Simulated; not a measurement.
ThSi2

```yaml
crystal:
  lattice:
    - [0.00000, 7.08864, 8.23485]
    - [-4.09263, 0.00000, 0.00000]
    - [0.00000, -7.08864, 0.00000]
  atoms:
    - { symbol: Th, position: [0.25028, 0.50000, 0.76052] }
    - { symbol: Th, position: [0.75028, 0.00000, 0.76052] }
    - { symbol: Th, position: [0.74972, 0.50000, 0.23948] }
    - { symbol: Th, position: [0.24972, 0.00000, 0.23948] }
    - { symbol: Si, position: [0.49496, 0.50000, 0.67190] }
    - { symbol: Si, position: [0.99496, 0.00000, 0.67190] }
    - { symbol: Si, position: [0.00504, 0.50000, 0.16144] }
    - { symbol: Si, position: [0.50504, 0.00000, 0.16144] }
    - { symbol: Si, position: [0.99496, 0.50000, 0.83856] }
    - { symbol: Si, position: [0.49496, 0.00000, 0.83856] }
    - { symbol: Si, position: [0.50504, 0.50000, 0.32810] }
    - { symbol: Si, position: [0.00504, 0.00000, 0.32810] }
```

Space group C2/m; a generated structure, not necessarily the stable one; built by placing these elements on a known structure type; not relaxed (largest force 1.3 eV/Å).

The calculation used DFT PBEsol, scalar-relativistic, plane waves, PAW.

What will maps of the valence pseudo-density and electron localisation function show?

Si–Si (2.22 Å): the density is about 0.57 e/Å³ at the midpoint; the ELF peaks at about 0.80 between the atoms.
Th–Si (3.05 Å): ρ is about 0.24 e/Å³ halfway; the ELF peaks at about 0.70 in the valence shell of Si, 1.0 Å from its nucleus, and drops to about 0.20 between the two atoms.
Si–Si (2.51 Å): ρ is about 0.39 e/Å³ halfway; the ELF peaks at about 0.75 between the atoms.
Th–Si (3.11 Å): ρ is about 0.22 e/Å³ halfway; the ELF peaks at about 0.65 in the valence shell of Si, 0.9 Å from its nucleus, and drops to about 0.20 between the two atoms.

Does the calculation make it a metal, or give it a gap?

It has no gap at the Fermi level at this level of theory.

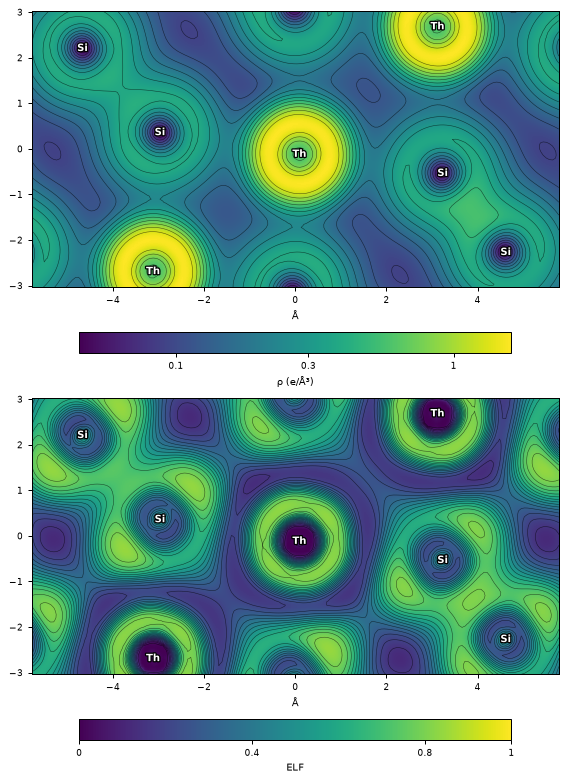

Computed valence pseudo-density and electron localisation function on the (010) plane of the conventional cell, in this order. 

The density is the valence pseudo-density of a PAW calculation; it isn't the true density close to the nuclei.

The PBEsol single point behind this (6 atoms in its input) took 26 s (wall time) on 4 threads of Arm Neoverse V2, with a peak memory of 1.3 GiB. Launch command: `dft run input.yaml --threads 4 --pin off --max-ram 10240MiB --backend cpu --events-out ev --progress --plain --runs-dir out`. The host was shared with other jobs. The program was a development build.
